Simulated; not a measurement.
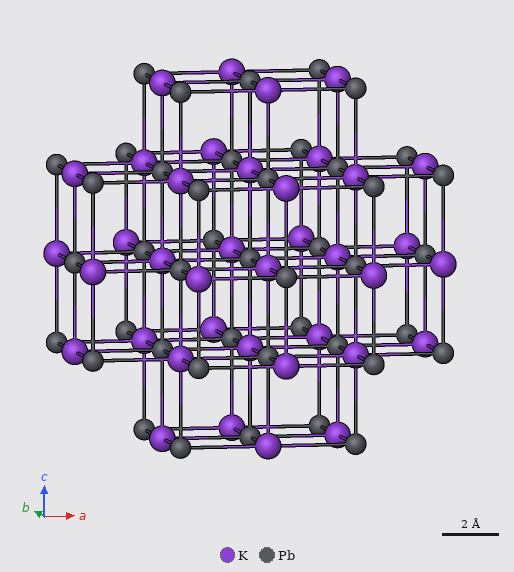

Starting structure of solid KPb (built on the rock salt_225 type) (coarse preliminary run). A ball-and-stick model of the conventional cell (4 times the calculation's cell), seen slightly off an axis. Lengths and directions refer to the drawn axes.

Case: rock salt type (Fm-3m, No. 225).

Theory: DFT PBE, scalar-relativistic, plane waves, PAW.

Input
```yaml
crystal:
  lattice:
    - [0.0, 3.248178239, 3.248178239]
    - [3.248178239, 0.0, 3.248178239]
    - [3.248178239, 3.248178239, 0.0]
  atoms:
    - { symbol: K, position: [0.0, 0.0, 0.0] }
    - { symbol: Pb, position: [0.5, 0.5, 0.5] }
basis:
  ecutwfc: 420
kpoints:
  mp_grid: { grid: [4, 4, 4] }
hamiltonian:
  xc: pbe
scf:
  occupations: { method: gaussian, width: 0.1 }
  lower_state_search: "off"
output:
  forces: true
  stress: true
  eigenvalues: true
relax:
  adjacent_minimum: "off"
  f_tol: 0.04
  max_steps: 70
  cell: { stress_tol: 0.4 }
```

Run as
```bash
dft run input.yaml --threads 1 --pin off --max-ram 2560MiB --backend cpu --events-out ev --progress --plain --runs-dir out
```

Predict the outcome.

Over 3 accepted moves (4 points after the start) the energy falls by 0.367 eV per cell of the calculation. All forces vanish by symmetry, so only the cell relaxes. The pressure goes from 6.38 to 0.18 GPa. The SCF was repeated once at an unchanged geometry on a basis and grid sized afresh for the cell, which shifted the energy by 2.4 meV per cell of the calculation at most. No atom moves by more than 0.005 Å relative to the cell. The volume changes by +33.4 %, with a = b = c 6.496 → 7.152 Å (+10.1 %). Some distances before and after: K1–Pb2 3.248 → 3.576 Å. The space group stays Fm-3m (No. 225).

History of the run:

| step | E − E(0), meV/atom | pressure, GPa | volume, Å³/atom | note |
| --- | --- | --- | --- | --- |
| 0 | 0.00 | 6.38 | 34.270 |  |
| 1 | -137.70 | 2.47 | 39.531 |  |
| 2 | -177.56 | 0.71 | 43.758 |  |
| 3 | -182.46 | 0.12 | 45.731 |  |
| 4 | -183.68 | 0.18 | 45.731 | same geometry, new basis |

The structure at the end:

```xyz
2
Lattice="0.0000 3.5761 3.5761 3.5761 0.0000 3.5761 3.5761 3.5761 0.0000" Properties=species:S:1:pos:R:3 pbc="T T T"
K     3.5761    7.1521    3.5761
Pb    3.5761    3.5761    3.5761
```

The end point in the same view:

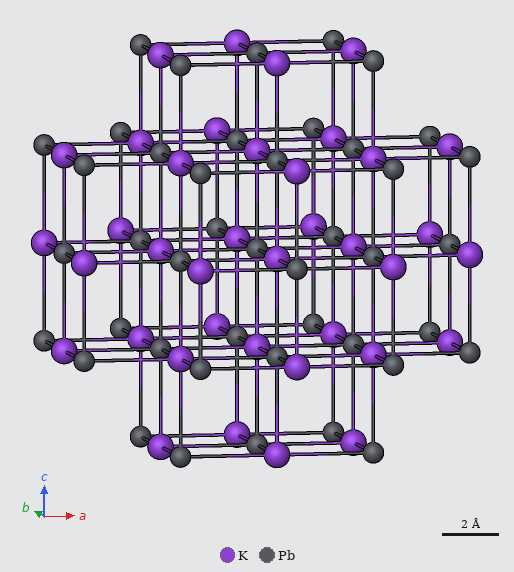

The PBE cell relaxation behind this (2 atoms in its input) took 2.6 s of wall time on one thread of Intel Xeon 6975P-C (Granite Rapids), with a peak memory of 0.36 GiB. The host was shared, and the program was a development build.
